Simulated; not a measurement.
## SiO₂: field-gradient calculation (part 2 of 2)

The same run, continued: SiO₂ (P4₁2₁2, 36 atoms in the cell); DFT, PBE, plane waves, PAW, no spin polarisation; cutoff 420 eV, 3×3×3 k-mesh, Fermi–Dirac smearing of 0.02 eV. Some settings of this run were made unusual or wrong on purpose.

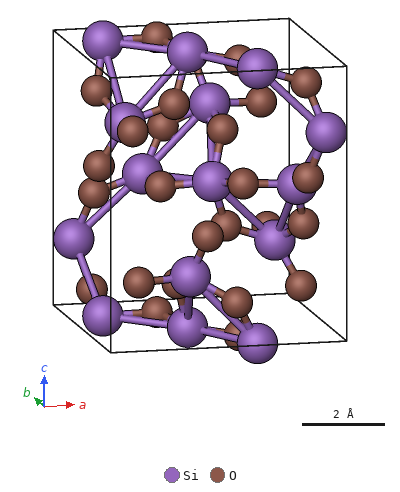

**Figure 1.** The structure as given in the input (ball-and-stick view of the cell of the calculation, seen slightly off an axis).

**Output, continued**
```
            electrostatic potential = -630.187113 V   contact ρ = 2155.455153 e/Å³
  atom  25  O  V_zz =    +6.106587   η = 0.6814   by run symmetry: allowed   C_q = -3.7771 MHz
            electrostatic potential = -630.187113 V   contact ρ = 2155.455153 e/Å³
  atom  26  O  V_zz =    +6.106587   η = 0.6814   by run symmetry: allowed   C_q = -3.7771 MHz
            electrostatic potential = -630.187113 V   contact ρ = 2155.455153 e/Å³
  atom  27  O  V_zz =    +6.106587   η = 0.6814   by run symmetry: allowed   C_q = -3.7771 MHz
            electrostatic potential = -630.187113 V   contact ρ = 2155.455153 e/Å³
  atom  28  O  V_zz =    +6.106587   η = 0.6814   by run symmetry: allowed   C_q = -3.7771 MHz
            electrostatic potential = -630.187113 V   contact ρ = 2155.455153 e/Å³
  atom  29  O  V_zz =    +7.791184   η = 0.5427   by run symmetry: allowed   C_q = -4.8190 MHz
            electrostatic potential = -630.413790 V   contact ρ = 2155.807714 e/Å³
  atom  30  O  V_zz =    +7.791184   η = 0.5427   by run symmetry: allowed   C_q = -4.8190 MHz
            electrostatic potential = -630.413790 V   contact ρ = 2155.807714 e/Å³
  atom  31  O  V_zz =    +7.791184   η = 0.5427   by run symmetry: allowed   C_q = -4.8190 MHz
            electrostatic potential = -630.413790 V   contact ρ = 2155.807714 e/Å³
  atom  32  O  V_zz =    +7.791184   η = 0.5427   by run symmetry: allowed   C_q = -4.8190 MHz
            electrostatic potential = -630.413790 V   contact ρ = 2155.807714 e/Å³
  atom  33  O  V_zz =    +7.791184   η = 0.5427   by run symmetry: allowed   C_q = -4.8190 MHz
            electrostatic potential = -630.413790 V   contact ρ = 2155.807714 e/Å³
  atom  34  O  V_zz =    +7.791184   η = 0.5427   by run symmetry: allowed   C_q = -4.8190 MHz
            electrostatic potential = -630.413790 V   contact ρ = 2155.807714 e/Å³
  atom  35  O  V_zz =    +7.791184   η = 0.5427   by run symmetry: allowed   C_q = -4.8190 MHz
            electrostatic potential = -630.413790 V   contact ρ = 2155.807714 e/Å³
  atom  36  O  V_zz =    +7.791184   η = 0.5427   by run symmetry: allowed   C_q = -4.8190 MHz
            electrostatic potential = -630.413790 V   contact ρ = 2155.807714 e/Å³
--- Band table (eV; the first three rows and the last of 6) ---
  k-point 0: bands = ["-14.5833", "-13.4562", "-13.4562", "-13.1670", "-12.5416", "-12.2293", "-12.2293", "-11.0969", "-10.7970", "-10.2116", "-10.2116", "-10.1190", "-10.1105", "-9.8202", "-9.8202", "-9.7784", "-9.2217", "-9.0601", "-9.0601", "-8.4438", "-8.4438", "-8.1872", "-7.8005", "-7.3857", "-0.1594", "-0.0929", "0.1942", "0.2728", "0.2728", "1.2059", "2.0438", "2.2463", "2.3222", "2.4082", "2.5508", "2.5508", "2.6267", "2.6267", "2.7538", "2.7538", "3.0679", "3.0690", "3.2223", "3.2223", "3.2380", "3.6776", "3.6776", "3.9466", "3.9761", "4.0280", "4.0280", "4.3133", "4.3133", "4.7584", "4.7713", "4.7713", "4.9759", "5.0796", "5.2018", "5.8886", "5.8886", "6.0206", "6.1571", "6.2854", "6.2854", "6.3810", "6.4808", "7.0903", "7.0903", "7.1617", "7.4791", "7.7631", "8.0125", "8.0452", "8.2340", "8.2340", "8.5460", "8.5460", "8.8955", "8.8982", "8.9838", "9.2149", "9.2624", "9.2624", "9.3219", "9.4465", "9.7900", "9.7900", "9.7995", "9.9535", "9.9906", "9.9906", "10.3443", "10.6071", "10.6071", "10.8030", "16.6331", "19.3348", "19.3348", "19.4364", "19.6250", "19.7759", "19.7759", "20.3213", "20.6492", "20.6492", "20.7957", "21.9379", "22.3210", "22.7724", "22.7724", "22.7732", "23.2116", "23.3616", "23.3616", "23.4557", "24.0455", "24.3654", "24.3654", "24.5169", "24.6969", "24.9347", "25.5259", "25.5259", "25.7253", "26.0077", "26.0077", "26.1977", "26.3606", "26.6691", "26.8578", "26.8578"]
  k-point 1: bands = ["-14.4316", "-14.0142", "-13.0541", "-12.9534", "-12.7332", "-12.6412", "-11.5534", "-10.9920", "-10.7977", "-10.6952", "-10.6725", "-10.3850", "-9.6962", "-9.6886", "-9.5727", "-9.4174", "-9.3485", "-9.2344", "-9.0443", "-8.4630", "-8.1960", "-8.1566", "-7.9161", "-7.6321", "0.1670", "0.2064", "0.2130", "0.3202", "0.4318", "1.4267", "1.4727", "1.6839", "1.7827", "2.1917", "2.2904", "2.4268", "2.4672", "2.6550", "2.7590", "2.9905", "3.1176", "3.1455", "3.2168", "3.3299", "3.4279", "3.7450", "3.9664", "3.9802", "3.9821", "4.0671", "4.3191", "4.3255", "4.4983", "4.5713", "4.6314", "4.7440", "5.0280", "5.5172", "5.7002", "5.8054", "5.8650", "5.8717", "5.9919", "6.1081", "6.1461", "6.2760", "6.5972", "6.8227", "7.1295", "7.2572", "7.5653", "7.6906", "7.7946", "7.9430", "8.2554", "8.4181", "8.4262", "8.6460", "8.8872", "8.9432", "9.1003", "9.1565", "9.3667", "9.4257", "9.4682", "9.5018", "9.5844", "9.7857", "9.7976", "9.9934", "10.0993", "10.1574", "10.1707", "10.3995", "10.6110", "10.6131", "17.2196", "18.5451", "19.4066", "19.4271", "19.6594", "19.8792", "19.9326", "20.0230", "20.4182", "20.5980", "21.2259", "21.6252", "22.6207", "22.6363", "22.7734", "22.9419", "22.9714", "23.1986", "23.6244", "23.6603", "23.8434", "24.2613", "24.5046", "24.5374", "24.5592", "25.1093", "25.3197", "25.5139", "25.7294", "25.9382", "25.9914", "26.0650", "26.0954", "26.5559", "26.9185", "26.9499"]
  k-point 2: bands = ["-14.3848", "-13.8799", "-13.3444", "-13.0294", "-12.8328", "-12.4294", "-11.5029", "-11.0110", "-10.7445", "-10.7375", "-10.6671", "-10.3412", "-9.8915", "-9.5892", "-9.4963", "-9.4507", "-9.2010", "-9.1809", "-9.0735", "-8.6318", "-8.4077", "-7.9900", "-7.8914", "-7.5531", "-0.1552", "-0.0820", "0.3360", "0.4730", "0.7181", "1.4363", "1.7167", "1.7709", "1.7911", "2.1610", "2.4012", "2.5612", "2.6596", "2.7321", "2.7407", "2.8786", "2.9325", "3.0676", "3.1833", "3.1870", "3.3895", "3.6716", "3.6723", "3.8250", "4.0123", "4.0255", "4.1063", "4.2369", "4.2971", "4.4873", "4.8936", "5.1388", "5.2869", "5.3111", "5.6867", "5.8529", "5.9029", "6.0458", "6.0830", "6.1782", "6.2946", "6.5807", "6.7681", "6.8745", "6.8889", "7.1684", "7.2617", "7.3798", "7.6551", "7.9034", "8.3172", "8.4892", "8.5183", "8.5483", "8.8268", "8.8618", "8.9986", "9.0980", "9.1609", "9.2967", "9.3013", "9.5357", "9.5663", "9.8788", "9.8977", "9.9473", "10.1787", "10.2897", "10.4570", "10.5311", "10.5639", "10.7172", "17.3274", "18.7208", "19.2911", "19.5135", "19.8023", "19.8628", "20.1143", "20.3736", "20.6026", "20.7409", "20.9924", "21.6765", "22.1861", "22.2021", "22.6064", "22.6834", "22.8791", "22.9637", "23.5139", "23.7673", "24.0207", "24.1819", "24.1958", "24.6152", "24.9704", "25.0229", "25.1178", "25.2900", "25.7324", "25.8714", "26.1080", "26.1895", "26.4384", "26.5389", "26.7195", "27.0984"]
  k-point 5: bands = ["-14.1009", "-13.8854", "-13.6183", "-13.4708", "-12.3806", "-12.1832", "-11.8004", "-11.5589", "-10.6945", "-10.5625", "-10.3584", "-10.1826", "-9.8740", "-9.7868", "-9.5985", "-9.5010", "-9.1147", "-8.8487", "-8.6386", "-8.5813", "-8.3251", "-8.2555", "-8.1025", "-7.9308", "0.3163", "0.3375", "0.5525", "0.5952", "0.9804", "1.1002", "1.2836", "1.5162", "1.8977", "2.0378", "2.1887", "2.3775", "2.4472", "2.4709", "2.6193", "2.6696", "2.7177", "2.8530", "3.0884", "3.2082", "3.6172", "3.6959", "3.7566", "3.7960", "4.0270", "4.1522", "4.2708", "4.3911", "4.5407", "4.5949", "4.8837", "5.0606", "5.4848", "5.5940", "5.7536", "5.7965", "5.8372", "5.9977", "6.1436", "6.2155", "6.4769", "6.5168", "6.5828", "6.7847", "7.0668", "7.3017", "7.3775", "7.5013", "7.7617", "7.9447", "8.1235", "8.2398", "8.3312", "8.4098", "8.5319", "8.7682", "9.0501", "9.0865", "9.2141", "9.2852", "9.4467", "9.5191", "9.7260", "9.7359", "9.8899", "10.0087", "10.0783", "10.1427", "10.5622", "10.5962", "10.6902", "10.7685", "18.1747", "18.8761", "18.9743", "18.9951", "19.8660", "20.0565", "20.2232", "20.2517", "20.6418", "20.7558", "21.0385", "21.2196", "21.9877", "22.0153", "22.1806", "22.2935", "23.1146", "23.1990", "23.5651", "23.6580", "24.2339", "24.3077", "24.5077", "24.8141", "24.9846", "25.2235", "25.3780", "25.5731", "25.7064", "25.8915", "25.9586", "26.1893", "26.3126", "26.6425", "26.8032", "26.9998"]
--- Löwdin populations: 36 sites ---
  site symbol       q [e]
     0     Si      2.0207
     1     Si      2.0207
     2     Si      2.0207
     3     Si      2.0207
     4     Si      1.9867
     5     Si      1.9867
     6     Si      1.9867
     7     Si      1.9867
     8     Si      1.9867
     9     Si      1.9867
    10     Si      1.9867
    11     Si      1.9867
    12      O      6.8757
    13      O      6.8757
    14      O      6.8757
    15      O      6.8757
    16      O      6.8757
    17      O      6.8757
    18      O      6.8757
    19      O      6.8757
    20      O      6.8717
    21      O      6.8717
    22      O      6.8717
    23      O      6.8717
    24      O      6.8717
    25      O      6.8717
    26      O      6.8717
    27      O      6.8717
    28      O      6.8788
    29      O      6.8788
    30      O      6.8788
    31      O      6.8788
    32      O      6.8788
    33      O      6.8788
    34      O      6.8788
    35      O      6.8788
  spilling = 0.015699 (of n_electrons = 192.000000)
```

**File populations.tsv**
```
# site	symbol	l	j	q
# orbitals = lowdin
# n_electrons = 192.000000
# spilling = 0.015699
0	Si	0_3S	-	0.513725
0	Si	1_3P	-	1.506988
1	Si	0_3S	-	0.513725
1	Si	1_3P	-	1.506988
2	Si	0_3S	-	0.513725
2	Si	1_3P	-	1.506988
3	Si	0_3S	-	0.513725
3	Si	1_3P	-	1.506988
4	Si	0_3S	-	0.503310
4	Si	1_3P	-	1.483366
5	Si	0_3S	-	0.503310
5	Si	1_3P	-	1.483366
6	Si	0_3S	-	0.503310
6	Si	1_3P	-	1.483366
7	Si	0_3S	-	0.503310
7	Si	1_3P	-	1.483366
8	Si	0_3S	-	0.503310
8	Si	1_3P	-	1.483366
9	Si	0_3S	-	0.503310
9	Si	1_3P	-	1.483366
10	Si	0_3S	-	0.503310
10	Si	1_3P	-	1.483366
11	Si	0_3S	-	0.503310
11	Si	1_3P	-	1.483366
12	O	0_2S	-	1.519353
12	O	1_2P	-	5.356320
13	O	0_2S	-	1.519353
13	O	1_2P	-	5.356320
14	O	0_2S	-	1.519353
14	O	1_2P	-	5.356320
15	O	0_2S	-	1.519353
15	O	1_2P	-	5.356320
16	O	0_2S	-	1.519353
16	O	1_2P	-	5.356320
17	O	0_2S	-	1.519353
17	O	1_2P	-	5.356320
18	O	0_2S	-	1.519353
18	O	1_2P	-	5.356320
19	O	0_2S	-	1.519353
19	O	1_2P	-	5.356320
20	O	0_2S	-	1.519827
20	O	1_2P	-	5.351862
21	O	0_2S	-	1.519827
21	O	1_2P	-	5.351862
22	O	0_2S	-	1.519827
22	O	1_2P	-	5.351862
23	O	0_2S	-	1.519827
23	O	1_2P	-	5.351862
24	O	0_2S	-	1.519827
24	O	1_2P	-	5.351862
25	O	0_2S	-	1.519827
25	O	1_2P	-	5.351862
26	O	0_2S	-	1.519827
26	O	1_2P	-	5.351862
27	O	0_2S	-	1.519827
27	O	1_2P	-	5.351862
28	O	0_2S	-	1.516648
28	O	1_2P	-	5.362183
29	O	0_2S	-	1.516648
29	O	1_2P	-	5.362183
30	O	0_2S	-	1.516648
30	O	1_2P	-	5.362183
31	O	0_2S	-	1.516648
31	O	1_2P	-	5.362183
32	O	0_2S	-	1.516648
32	O	1_2P	-	5.362183
33	O	0_2S	-	1.516648
33	O	1_2P	-	5.362183
34	O	0_2S	-	1.516648
34	O	1_2P	-	5.362183
35	O	0_2S	-	1.516648
35	O	1_2P	-	5.362183
```

**What the run reported**

```tsv
quantity	value
outcome	converged
space group (tolerance 0.01 Å)	P4₁2₁2 (92)
electrons treated	192
free energy	−21076.3389 eV
Fermi energy	13.734 eV
gap on the k-point mesh	5.83 eV
pressure	447.15 GPa
field gradient V_zz (10²¹ V/m²)	Si 11.32, Si 11.32, Si 11.32, Si 11.32, Si 13.14, Si 13.14, Si 13.14, Si 13.14 (the first 8 of 36 sites)
largest force (length of the vector)	27.220 eV/Å
hardware	4 threads of Intel Xeon (Granite Rapids), 160 GiB of memory available, shared host
wall time	5.5 s (CPU time 20 s)
peak memory	1 GiB
```

**What went wrong**

This input holds a deliberate fault: a lattice far too small (`crystal.lattice`). The atoms are squeezed together and the pressure is enormous. The program still converged; that alone doesn't make its numbers results for the intended system.
